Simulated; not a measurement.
Th2N3, space group P-3m1 (No. 164), a = 3.876 Å, b = 3.876 Å, c = 6.101 Å, α = 90.00°, β = 90.00°, γ = 120.00°

```
site  Wyckoff       x       y       z
  Th       2d  0.3333  0.6667  0.2476
  N1       1a  0.0000  0.0000  0.0000
  N2       2d  0.3333  0.6667  0.6428
```

Origin: the geometry relaxed at fixed volume with the program, DFT PBE, spin-orbit coupling, plane waves, PAW.

Describe the coordination of Th.

ThN7: a slightly distorted capped octahedron (coordination number 7, S = 0.81; next best capped trigonal prism, S = 2.6). Bonds: 3 × Th–N 2.34 Å, 1 × Th–N 2.41 Å and 3 × Th–N 2.70 Å. The next neighbour, not counted, lies at 3.69 Å.

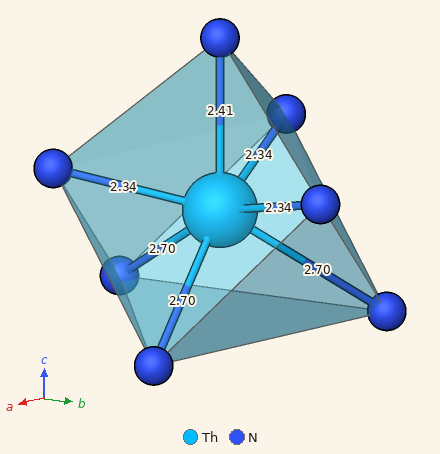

The polyhedron about Th. Continuous shape measures are computed against ideal polyhedra (0 is ideal; above about 3 the distortion is strong).

Time and hardware: the PBE fixed-volume relaxation with spin-orbit coupling behind this (5 atoms in its input) took 34 s of wall time on 8 threads (processor not recorded). The program was a development build.
